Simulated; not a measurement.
```cif
data_structure
_symmetry_space_group_name_H-M 'P 1'
_symmetry_Int_Tables_number 1
_cell_length_a 6.6911
_cell_length_b 6.6911
_cell_length_c 6.6911
_cell_angle_alpha 90.000
_cell_angle_beta 90.000
_cell_angle_gamma 90.000
_cell_volume 299.57
loop_
_atom_site_label
_atom_site_type_symbol
_atom_site_fract_x
_atom_site_fract_y
_atom_site_fract_z
_atom_site_occupancy
Cd1 Cd 0.50000 0.50000 0.00000 1
Cd2 Cd 0.00000 0.50000 0.50000 1
Cd3 Cd 0.00000 0.00000 0.00000 1
Cd4 Cd 0.50000 0.00000 0.50000 1
Te1 Te 0.25000 0.75000 0.25000 1
Te2 Te 0.75000 0.75000 0.75000 1
Te3 Te 0.75000 0.25000 0.25000 1
Te4 Te 0.25000 0.25000 0.75000 1
```

Space group F-43m; started from the zincblende prototype, which need not be the ambient phase; changed on purpose from its base cell (hydrostatic strain +2.0%); computed pressure about −2 GPa in this cell.

All numbers below come from DFT, r2SCAN, plane waves, PAW.

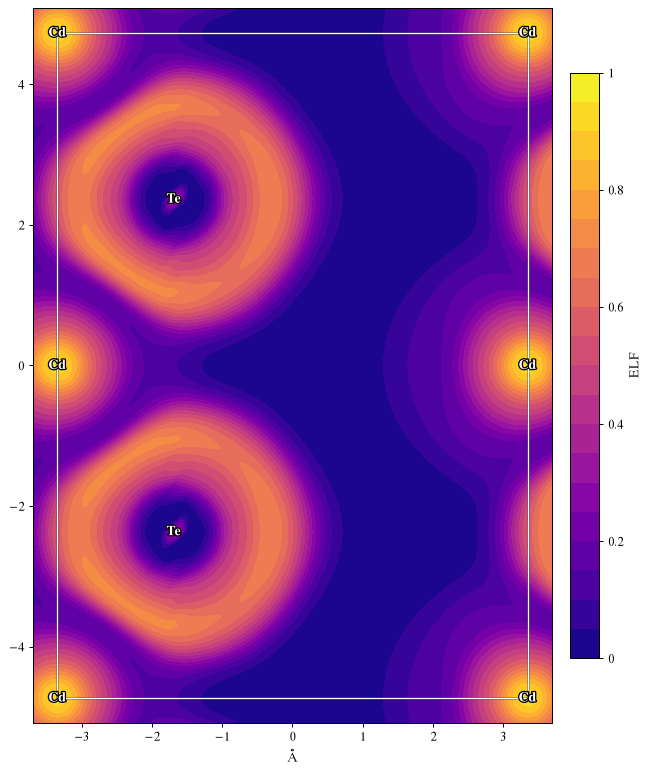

CdTe. Electron localisation function on the (110) plane of the conventional cell.

Core electrons are frozen (PAW), and the valence fields are smoothed inside the atomic spheres.

> Describe what can be read from this map.

Atoms in the plane: Cd and Te. Cd–Te (2.90 Å): the ELF peaks at about 0.70 in the valence shell of Te, 1.2 Å from its nucleus, and drops to about 0.15 between the two atoms. The features right at Cd lie inside the PAW spheres, where the map follows smoothed inner orbitals and isn't to be read closely.

Time and hardware: the r2SCAN single point behind this (2 atoms in its input) needed 1.2 s of wall time on 4 threads of AMD EPYC 9R45 (Zen 5), with a peak memory of 0.61 GiB. Launch command: `dft run input.yaml --threads 4 --pin off --max-ram 4608MiB --backend cpu --events-out ev --progress --plain --runs-dir out`. The host was shared with other jobs. The program was a development build.
